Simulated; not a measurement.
LaCo2B2: several calculations on one system

## 1. Relaxation

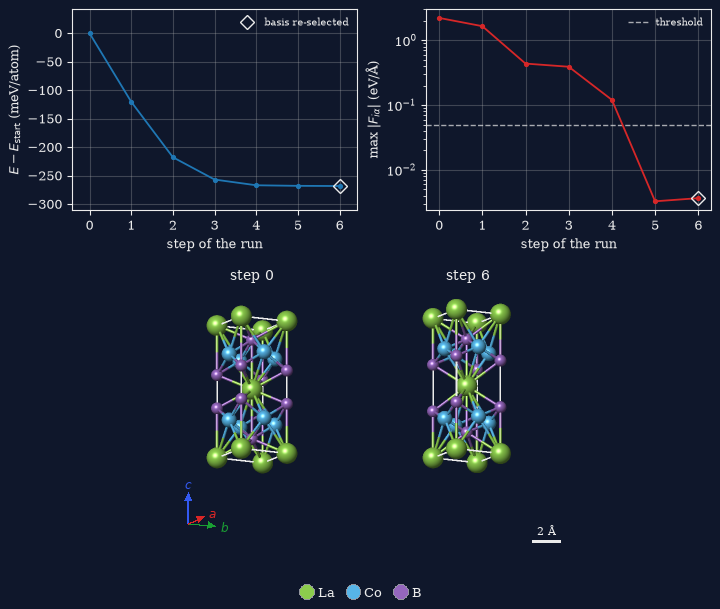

First and last geometry of a relaxation of solid LaCo₂B₂ (a generated structure, set up in I4/mmm) (coarse preliminary run), with the history of the run. Style: ball-and-stick. Shown: the conventional cell (2 times the calculation's cell), from a free direction. Lengths and directions refer to the drawn axes.

These are results of an electronic-structure code, DFT PBE, scalar-relativistic, plane waves, PAW, not measurements.

Input file:
```yaml
crystal:
  lattice:
    - [-1.86178365, 1.86178365, 4.87566115]
    - [1.86178365, -1.86178365, 4.87566115]
    - [1.86178365, 1.86178365, -4.87566115]
  atoms:
    - { symbol: La, position: [0.0, 0.0, 0.0] }
    - { symbol: Co, position: [0.75, 0.25, 0.5] }
    - { symbol: Co, position: [0.25, 0.75, 0.5] }
    - { symbol: B, position: [0.374, 0.374, 0.0] }
    - { symbol: B, position: [0.626, 0.626, 0.0] }
basis:
  ecutwfc: 420
kpoints:
  mp_grid: { grid: [8, 8, 8] }
hamiltonian:
  xc: pbe
scf:
  occupations: { method: gaussian, width: 0.1 }
output:
  forces: true
  stress: true
  eigenvalues: true
relax:
  adjacent_minimum: "off"
  f_tol: 0.05
  max_steps: 80
  cell: { stress_tol: 0.5 }
```

Command:
```bash
dft run input.yaml --threads 8 --pin off --max-ram 14336MiB --backend cpu --events-out ev --progress --plain --runs-dir out
```

Question: What do the curves and the structures tell?

Answer: It converged. The energy falls by 268 meV per atom in 5 accepted moves (6 points after the start). The largest force component left free by the constraints goes from 2.2 to 0.0037 eV/Å. Pressure: −12.52 GPa at the start and 0.25 GPa at the end. The SCF was repeated once at an unchanged geometry on a basis and grid sized afresh for the cell, which shifted the energy by 0.3 meV per atom at most. The largest moves relative to the cell, 0.42 Å, are those of B4 and B5. B4 goes along −c. La and Co stay in place. The volume changes by −1.9 %, with a = b 3.724 → 3.592 Å (−3.5 %), c 9.751 → 10.279 Å (+5.4 %). Some distances before and after: Co2–B4 2.220 → 1.989 Å, La1–B4 3.647 → 3.423 Å, La1–B4 (another image) 2.906 → 3.065 Å, La1–La1 3.724 → 3.592 Å. The space group stays I4/mmm (No. 139). The run took 9.5 s on 8 threads of Arm Neoverse V1, on a shared host, peak memory 0.56 GiB.

Limits of the set-up: an element that often carries a moment was run without spin polarisation.

## 2. Relaxation

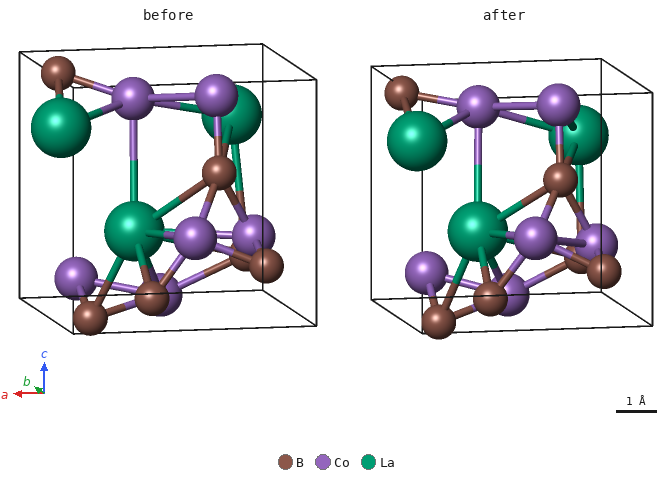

The structure of an amorphous cell of composition LaCo2B2 (coarse preliminary run) before (left) and after (right) a relaxation, at one scale.

A ball-and-stick model of the cell of the calculation, seen from a free direction.

Method: DFT PBE, scalar-relativistic, plane waves, PAW. Settings: plane-wave cutoff 420 eV; k-point mesh 1 × 1 × 1; occupations gaussian; smearing width 0.05 eV; no spin polarisation; cell relaxed at fixed shape; force threshold 0.05 eV/Å; at most 45 steps.

> What changed between the two?

Over 5 accepted moves (9 points after the start) the energy falls by 176 meV per atom. The largest force component left free by the constraints goes from 1.4 to 0.036 eV/Å. Pressure: −11.07 GPa at the start and −0.02 GPa at the end. The line search rejected the trial steps at points 3, 5, 7 of the run, counted from 0. At 1 point the geometry stayed and the basis and grid were re-selected for the new cell (energy shift of 1.3 meV per atom at most each time). The atom that moves furthest relative to the cell is a La atom (0.29 Å along [−1 −1 −2]). Largest moves by element: La 0.29 Å, B 0.28 Å, Co 0.22 Å. The volume changes by −15.0 %, with a = b = c 6.242 → 5.912 Å (−5.3 %). Among the contacts that change: B–La 3.519 → 3.050 Å, La–La 3.744 → 3.331 Å, B–La 3.198 → 2.806 Å, Co–La 3.249 → 2.862 Å. Bond angles that change, for instance: B–Co–B 126.0° → 109.7°, B–Co–B 83.4° → 95.8°, B–Co–B 121.2° → 133.2°. Cost: 9.1 s on 8 threads of Arm Neoverse V1, on a shared host, peak memory 0.46 GiB.

Limits of the set-up: the k-point mesh may be coarse for a cell with partly filled bands; the periodic images lie only 6.2 Å apart, so the values are limited by the cell's size; an element that often carries a moment was run without spin polarisation.

## 3. Dynamics

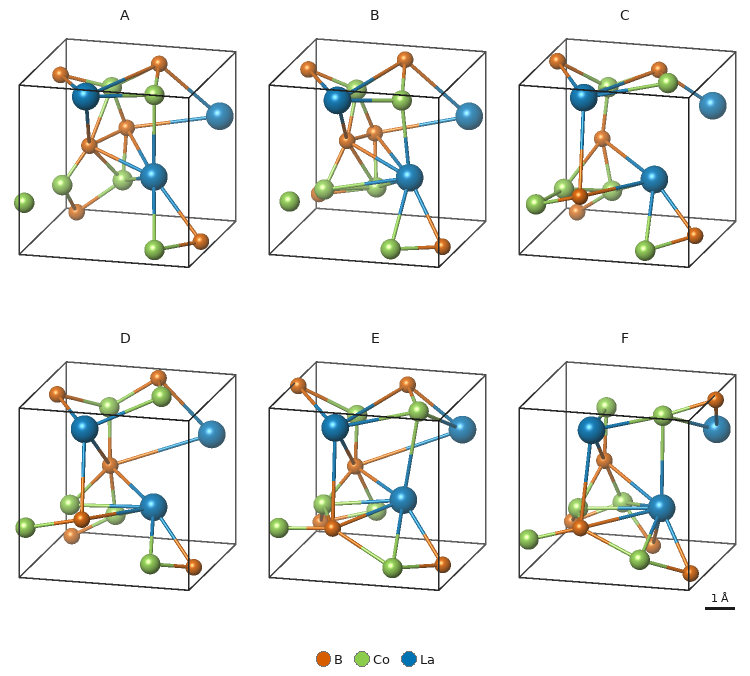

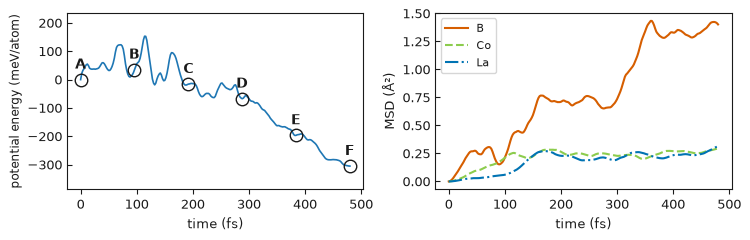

Molecular dynamics of an amorphous cell of composition LaCo₂B₂ (15 atoms in the cell), 480 fs long. Frames (A at 0 fs, B at 96 fs, C at 192 fs, D at 288 fs, E at 384 fs, F at 480 fs) and the history of the run. Style: ball-and-stick. Shown: the simulation cell, slightly off an axis. Atoms that leave the cell re-enter on the other side. Bonds to atoms that aren't drawn are left out.

Level of theory: DFT PBE, scalar-relativistic, plane waves, PAW. Settings: plane-wave cutoff 420 eV; k-point mesh 1 × 1 × 1; Gaussian smearing 0.1 eV; Langevin thermostat (NVT); set temperature 2760 K at the start, ramped to 300 K; time step 2 fs; friction 0.04 per fs.

### What happens in this trajectory?

The mean temperature in the second half is 1213 K (standard deviation 483 K). The temperature falls (1928 K in the second quarter, 813 K in the last), as the thermostat's set value was ramped down. The potential energy still changes at the end, so equilibrium isn't shown. The potential energy in the second half lies on average 158 meV per atom below the first frame. The mean pressure there is −8.8 GPa. In the second half of the run the atoms are, in the root-mean-square, this far from where they began (common drift taken out): B 1.06 Å, Co 0.50 Å, La 0.48 Å. Against the typical shortest distance between atoms in the first frame, about 1.9 Å these are large excursions, but over 480 fs one can't yet tell strong vibration from the start of diffusion. 1 of the 15 free atoms end more than three quarters of that spacing from the start. Bond changes: one B–B bond breaks at about 308 fs.

Limits of the set-up: the k-point mesh may be coarse for a cell with partly filled bands; the periodic images lie only 6.2 Å apart, so the values are limited by the cell's size; an element that often carries a moment was run without spin polarisation.

## 4. Dynamics

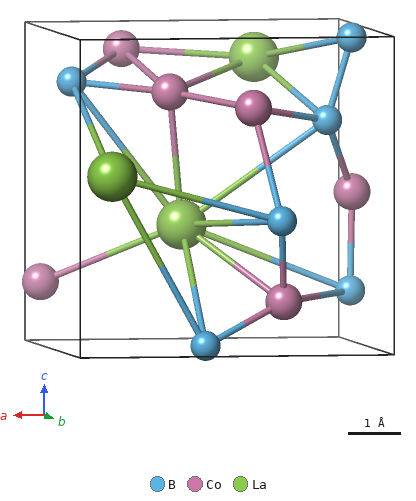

Starting frame of a dynamics run of an amorphous cell of composition LaCo₂B₂ (15 atoms in the cell). Style: ball-and-stick. Shown: the simulation cell, from a free direction. Bonds to atoms that aren't drawn are left out.

Level of theory: DFT PBE, scalar-relativistic, plane waves, PAW.

Input
```yaml
crystal:
  lattice:
    - [6.2416135244, 0.0, 0.0]
    - [0.0, 6.2416135244, 0.0]
    - [0.0, 0.0, 6.2416135244]
  atoms:
    - { symbol: B, position: [0.1525637556, 0.6743330044, 0.7179653118] }
    - { symbol: B, position: [0.9366999378, 0.503606958, 0.836745976] }
    - { symbol: B, position: [0.3427120234, 0.9363267971, 0.4162734507] }
    - { symbol: B, position: [1.077847735, 0.6920241029, -0.022431219] }
    - { symbol: B, position: [0.0494075769, 0.5044455232, 0.1716458406] }
    - { symbol: B, position: [0.5821526735, 0.9131597107, 0.0255834488] }
    - { symbol: Co, position: [0.4159752907, 0.8368079791, 0.7665348041] }
    - { symbol: Co, position: [0.984714926, 0.2100354331, 0.1916357037] }
    - { symbol: Co, position: [0.7265784692, 0.2086755284, 0.9216628004] }
    - { symbol: Co, position: [0.0440065696, 0.5068267985, 0.4820106192] }
    - { symbol: Co, position: [0.6330771658, 0.5559897271, 0.8041079411] }
    - { symbol: Co, position: [0.3111940514, 0.7912152812, 0.1547034266] }
    - { symbol: La, position: [0.3090984394, 0.2368496534, 0.8932131056] }
    - { symbol: La, position: [0.8909090539, -0.0209175079, 0.5639230924] }
    - { symbol: La, position: [0.5824309669, 0.4794705709, 0.3828941011] }
basis:
  ecutwfc: 420
kpoints:
  mp_grid: { grid: [1, 1, 1] }
hamiltonian:
  xc: pbe
scf:
  occupations: { method: gaussian, width: 0.1 }
  convergence: { dr2_threshold: 1.0e-06 }
output:
  forces: true
  stress: true
  eigenvalues: true
md:
  timestep: 2.0
  n_steps: 240
  ensemble: nvt_langevin
  friction: 0.04
  temperature: 2760
  initial_velocities: maxwell_boltzmann
  seed: 453120
```

Run as
```bash
dft run input.yaml --threads 8 --pin off --max-ram 14336MiB --backend cpu --events-out ev --progress --plain --runs-dir out
```

What does the trajectory do?

The mean temperature in the second half is 2837 K (standard deviation 632 K). The potential energy in the second half lies on average 35.3 meV per atom above the first frame. The mean pressure there is −3.4 GPa. Root-mean-square distances from the starting positions over the second half, with the common drift of all atoms taken out: B 1.02 Å, Co 0.86 Å, La 0.51 Å. Against the typical shortest distance between atoms in the first frame, about 1.9 Å these are large excursions, but over 480 fs one can't yet tell strong vibration from the start of diffusion. 1 of the 15 free atoms end more than three quarters of that spacing from the start. Bond changes: 2 B–B bonds form between 78 fs and 250 fs; 2 B–B bonds break between 100 fs and 300 fs; 2 B–B contacts open and close in turn.

Along the run (each row but the first and the last is the mean over the interval that it begins):

```tsv
time (fs)	potential energy (meV/atom)	T (K)	p (GPa)
0.0	0.0	2576	-6.9
60.0	160.6	2622	-4.9
120.0	154.5	2782	-1.1
180.0	170.7	2693	-2.5
240.0	35.1	3404	-4.5
300.0	51.4	2573	-0.6
360.0	33.0	2908	-4.6
420.0	23.7	2469	-3.9
480.0	-22.9	2690	-5.8
```

The paths of the atoms:

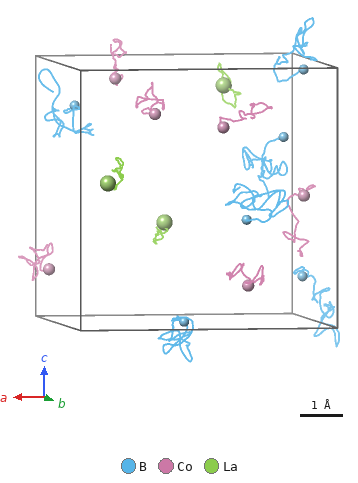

Limits of the set-up: the k-point mesh may be coarse for a cell with partly filled bands; the periodic images lie only 6.2 Å apart, so the values are limited by the cell's size; an element that often carries a moment was run without spin polarisation.
